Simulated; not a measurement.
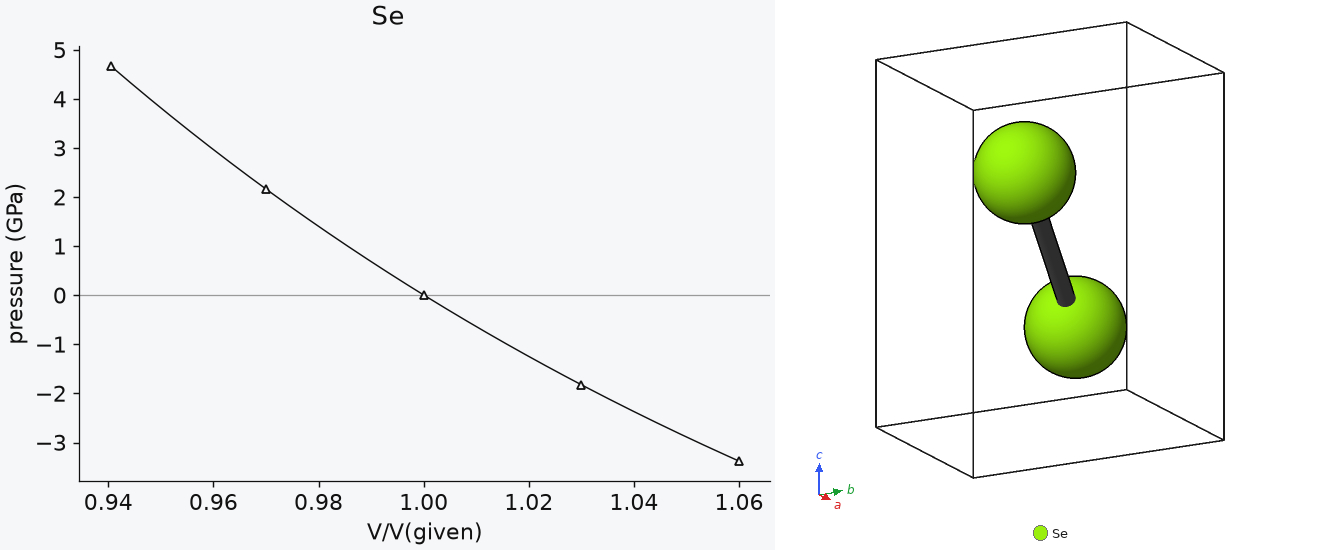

The plot gives the computed pressure against V/V(given) for Se, space group P6_3/mmc (No. 194). The conventional cell is drawn beside the plot.

The given structure:
```
CELL_PARAMETERS angstrom
3.68380 0.00000 0.00000
-1.84190 3.19026 0.00000
0.00000 0.00000 3.81281
ATOMIC_POSITIONS crystal
Se 0.33333 0.66667 0.25000
Se 0.66667 0.33333 0.75000
```

Calculation: periodic Kohn-Sham DFT of a crystal at fixed atoms, scaled to the stated factor times the given cell; pressure positive in compression. Level: PBE.

- method: frozen-core PAW
- relativity: scalar
- k mesh: 19×19×10
- occupations: Fermi–Dirac
- smearing width: 0.03 eV
- wave cutoff: 420 eV
- PAW set: soft_2

V(given) is 22.40 Å³/atom.

From this curve and the settings, what does the calculation give for the largest field gradient Vzz at the same points?

The largest field gradient Vzz rises from 12.844 1e21 V/m² at V/V(given) 0.941 to 12.895 1e21 V/m² at 1.060.

```json
{"V/V(given)": "0.941", "largest field gradient Vzz (1e21 V/m²)": "12.844"}
{"V/V(given)": "0.970", "largest field gradient Vzz (1e21 V/m²)": "12.845"}
{"V/V(given)": "1.000", "largest field gradient Vzz (1e21 V/m²)": "12.876"}
{"V/V(given)": "1.030", "largest field gradient Vzz (1e21 V/m²)": "12.877"}
{"V/V(given)": "1.060", "largest field gradient Vzz (1e21 V/m²)": "12.895"}
```

Caveats: no gap: field gradients move with the k mesh; the atomic fractions, and in a volume scan the shape, are frozen while scaling, which makes layered, chain and framework solids too stiff.

Time and hardware: 5 timed runs behind this (inputs of 2 atoms) took 12 to 26 s of wall time each (median 13 s), on one thread of Intel Xeon Platinum 8259CL (Skylake/Cascade Lake). Launch command: `dft run input.yaml --threads 1 --pin off --max-ram 2048MiB --backend cpu --events-out ev --progress --plain --runs-dir out`. The hosts were shared, and the program was a development build.
